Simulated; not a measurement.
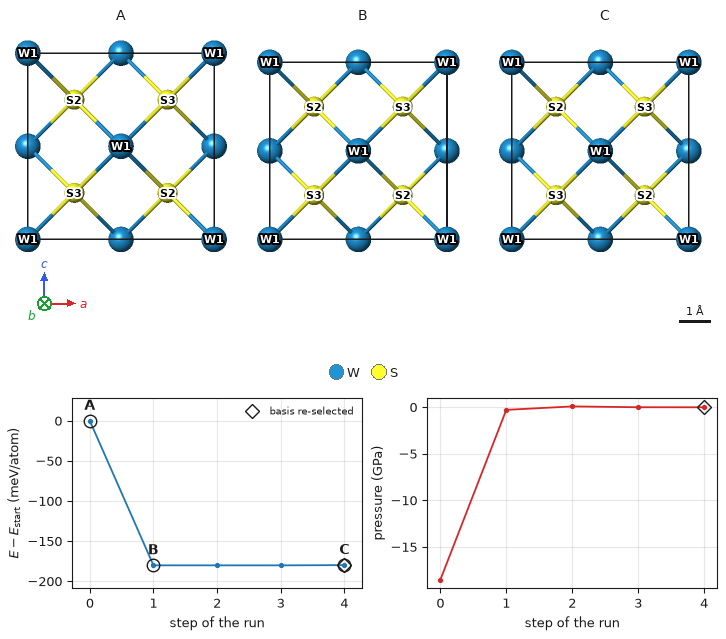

Frames of a relaxation of crystalline WS$_{2}$ (built on the CaF2-225 type type), marked on the history of the run. A ball-and-stick model of the conventional cell (4 times the calculation's cell), seen along the b axis. Lengths and directions refer to the drawn axes.

Method: DFT, PBEsol, plane waves, PAW.

Input file:
```yaml
crystal:
  lattice:
    - [0.0, 3.05420553, 3.05420553]
    - [3.05420553, 0.0, 3.05420553]
    - [3.05420553, 3.05420553, 0.0]
  atoms:
    - { symbol: W, position: [0.0, 0.0, 0.0] }
    - { symbol: S, position: [0.75, 0.75, 0.75] }
    - { symbol: S, position: [0.25, 0.25, 0.25] }
kpoints:
  mp_grid: { grid: [6, 6, 6] }
hamiltonian:
  xc: pbesol
scf:
  occupations: { method: fermi_dirac, width: 0.03 }
relax:
  f_tol: 0.01
  cell: {}
  max_steps: 120
```

Command:
```bash
dft run input.yaml --threads 2 --pin off --max-ram 2211MiB --backend cpu --events-out ev --progress --plain --runs-dir out
```

Describe the path.

Answer. After 3 accepted moves (4 points after the start) the energy has fallen by 180 meV per atom. All forces vanish by symmetry, so only the cell relaxes. The pressure goes from −18.52 to 0.00 GPa. The SCF was repeated once at an unchanged geometry on a basis and grid sized afresh for the cell, which shifted the energy by 0.3 meV per atom at most. The atoms keep their places relative to the cell (all moves are under 0.005 Å). The drawn cell changes as follows: a = b = c 6.108 → 5.804 Å (−5.0 %); the volume changes by −14.2 %. Among the contacts that change: W1–S2 2.645 → 2.513 Å. The space group stays Fm-3m (No. 225). The run took 7.9 s on 2 threads of Intel(R) Xeon(R) Processor @ 2.50GHz (Skylake/Cascade Lake) (shared host), peak memory 0.35 GiB. Energy changes below include the shifts from bases selected anew. From step 0 to 1: volume −14.1 %, energy −180 meV per atom. From step 1 to 4: volume −0.2 %, energy +0.3 meV per atom.

```tsv
step	E − E(0), meV/atom	pressure, GPa	volume, Å³/atom	note
0	0.00	-18.52	18.993	
1	-180.05	-0.28	16.318	
2	-180.07	0.09	16.283	
3	-180.07	0.00	16.291	
4	-179.78	0.00	16.291	same geometry, new basis
```
